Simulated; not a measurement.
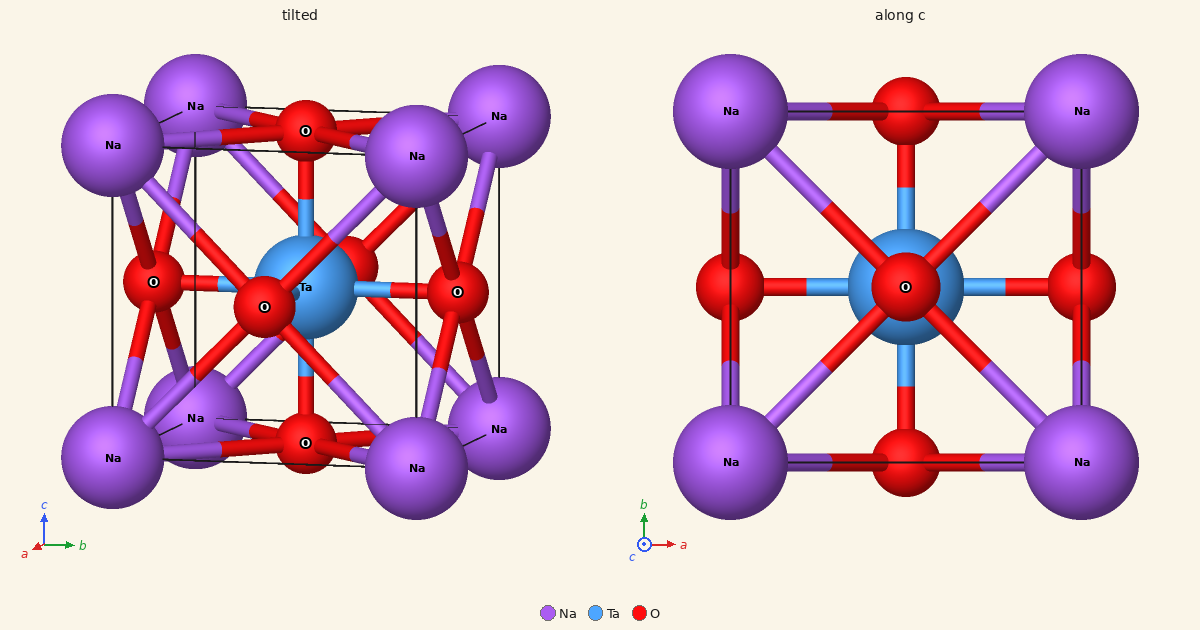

A ball-and-stick rendering, viewed slightly off an axis and along the c axis. The conventional unit cell is outlined; an atom on or near a face, edge or corner is repeated at each equivalent position.

NaTaO$_{3}$, cubic perovskite, space group Pm-3m (No. 221), a = 3.977 Å, b = 3.977 Å, c = 3.977 Å, α = 90.00°, β = 90.00°, γ = 90.00°. The cell started as a structure based on an entry of the Crystallography Open Database. Earlier steps of the study, as a rule a relaxation of our own, may have changed the cell and positions, so they can lie some per cent off the listed ones. It went into a calculation with the program.

This one geometry was computed with an electronic-structure code (DFT, plane waves, PAW) at three levels of theory: r2SCAN, PBE and HSE06.

Q: Which level gives the highest pressure at this volume, and what does that say about its equilibrium volume?

A: Highest: PBE (0.0 GPa), which points to the largest equilibrium volume. Lowest, with the smallest volume: HSE06 (-5.7 GPa). Levels within 0.5 GPa of each other can't be told apart.

Q: How does the band gap change with the level of theory?

A: PBE: a gap of 2.32 eV, indirect; r2SCAN: a gap of 2.74 eV, indirect; HSE06: a gap of 3.67 eV, indirect.

Q: Collect the results in a table.

A:
| level | cutoff (eV) | k-mesh of the run's cell | gap (eV) | pressure (GPa) |
| --- | --- | --- | --- | --- |
| r2SCAN | 500 | 8×8×8 | 2.74 | -5.0 |
| PBE | 420 | 8×8×8 | 2.32 | 0.0 |
| HSE06 | 420 | 4×4×4 | 3.67 | -5.7 |

Gaps are taken on the k-mesh, the band path or extra points of each run.

Wall times with 5 atoms in the input: PBE single point, 94 s; r2SCAN single point, 2.1 min; HSE06 single point, 7.4 min. They ran on one thread of Arm Neoverse N1. Launch command: `dft run input.yaml --threads 1 --pin off --max-ram 2560MiB --backend cpu --events-out ev --progress --plain --runs-dir out`. This isn't a like-for-like benchmark. The hosts were shared with other jobs. The program was a development build.
